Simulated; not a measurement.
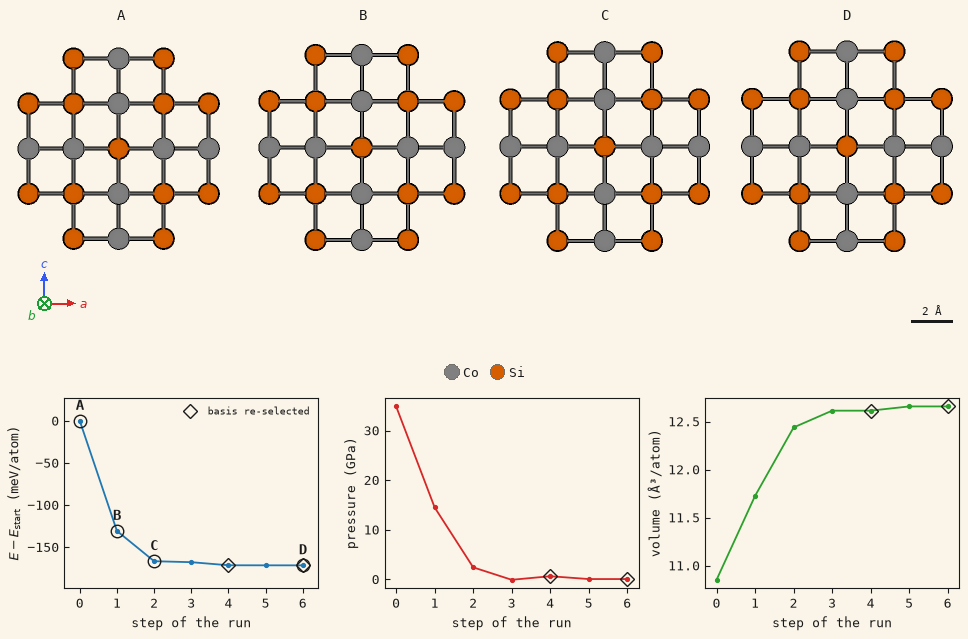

Frames of a relaxation of a crystal of CoSi (built on the rock salt_225 type) (coarse preliminary run), marked on the history of the run. The picture is a ball-and-stick view of the conventional cell (4 times the calculation's cell), seen along the b axis. Lengths and directions refer to the drawn axes.

Case: rock salt type (Fm-3m, No. 225).

Level of theory: DFT PBE, scalar-relativistic, plane waves, PAW.

The input:
```yaml
crystal:
  lattice:
    - [0.0, 2.2139692049, 2.2139692049]
    - [2.2139692049, 0.0, 2.2139692049]
    - [2.2139692049, 2.2139692049, 0.0]
  atoms:
    - { symbol: Co, position: [0.0, 0.0, 0.0] }
    - { symbol: Si, position: [0.5, 0.5, 0.5] }
basis:
  ecutwfc: 420
kpoints:
  mp_grid: { grid: [6, 6, 6] }
hamiltonian:
  xc: pbe
scf:
  occupations: { method: gaussian, width: 0.1 }
  lower_state_search: "off"
output:
  forces: true
  stress: true
  eigenvalues: true
relax:
  adjacent_minimum: "off"
  f_tol: 0.04
  max_steps: 70
  cell: { stress_tol: 0.4 }
```

Run as
```bash
dft run input.yaml --threads 1 --pin off --max-ram 2560MiB --backend cpu --events-out ev --progress --plain --runs-dir out
```

> What happens along the run?

No atom moves by more than 0.005 Å relative to the cell. The volume changes by +16.6 %, with a = b = c 4.428 → 4.661 Å (+5.3 %). Near-neighbour distances that change, for instance: Co1–Si2 2.214 → 2.330 Å. The space group stays Fm-3m (No. 225). Over 4 accepted moves (6 points after the start) the energy falls by 172 meV per atom. All forces vanish by symmetry, so only the cell relaxes. Pressure: 34.86 GPa at the start and 0.05 GPa at the end. The SCF was repeated twice at an unchanged geometry on a basis and grid sized afresh for the cell, which shifted the energy by 3.7 meV per atom at most. The run took 23 s on 1 thread of Intel(R) Xeon(R) Processor @ 2.50GHz (Skylake/Cascade Lake), on a shared host, peak memory 0.31 GiB. Energy changes below include the shifts from bases selected anew. From step 0 to 1: volume +8.1 %, energy −131 meV per atom. From step 1 to 2: volume +6.1 %, energy −36.0 meV per atom. From step 2 to 6: volume +1.8 %, energy −4.9 meV per atom.

| step | E − E(0), meV/atom | pressure, GPa | volume, Å³/atom | note |
| --- | --- | --- | --- | --- |
| 0 | 0.00 | 34.86 | 10.852 |  |
| 1 | -130.76 | 14.49 | 11.726 |  |
| 2 | -166.71 | 2.42 | 12.438 |  |
| 3 | -167.87 | -0.09 | 12.613 |  |
| 4 | -171.53 | 0.63 | 12.613 | same geometry, new basis |
| 5 | -171.60 | 0.06 | 12.657 |  |
| 6 | -171.63 | 0.05 | 12.657 | same geometry, new basis |
